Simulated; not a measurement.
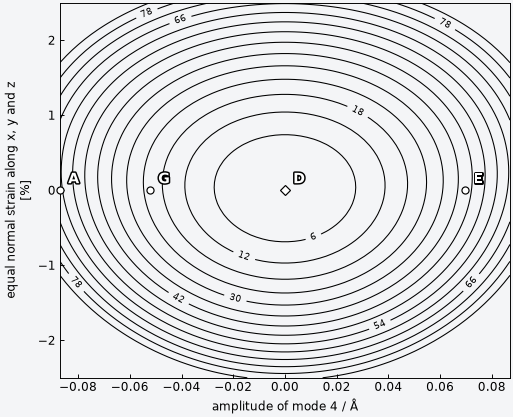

LaSe (Fm-3m, No. 225; 2 atoms in the cell). The energy is mapped over a normal mode and a strain (zone-centre modes of the 2-atom cell of this scan) (x, y and z along the cube axes). Coordinates scanned: (1) amplitude of mode 4 (188 cm⁻¹), largest displacement in the unstrained cell; (2) equal normal strain along x, y and z. Nothing is relaxed (the pattern is fixed in fractional coordinates). Grid: 11 × 7 points; 42 points were computed and 35 follow by symmetry. Points are written as (first, second). All energies are given in meV per cell relative to the lowest grid point. The calculation used DFT PBEsol, scalar-relativistic, plane waves, PAW. Settings: cutoff 420 eV, k-mesh 14×14×14, gaussian smearing 0.15 eV, no spin polarisation.

In the figure: contour lines labelled in meV (none above 84), lettered points. Between grid points the surface is interpolated.

> What kind of point is each of D, E: minimum, saddle, maximum or slope?

D: minimum; E: on a slope. (In these two coordinates alone; a stationary point may lie a little off the grid point.)

> Rank the lettered points by energy, lowest first.

D (0 meV), G (22 meV), E (39 meV), A (61 meV).

Timing: a run of the calculation behind this (2 atoms in its input) took 7.5 min (wall time) on 2 threads of Arm Neoverse V1. The command was `dft run input.yaml --threads 2 --pin off --max-ram 5120MiB --backend cpu --events-out ev --progress --plain --runs-dir out`. The host was shared, and the program was a development build.
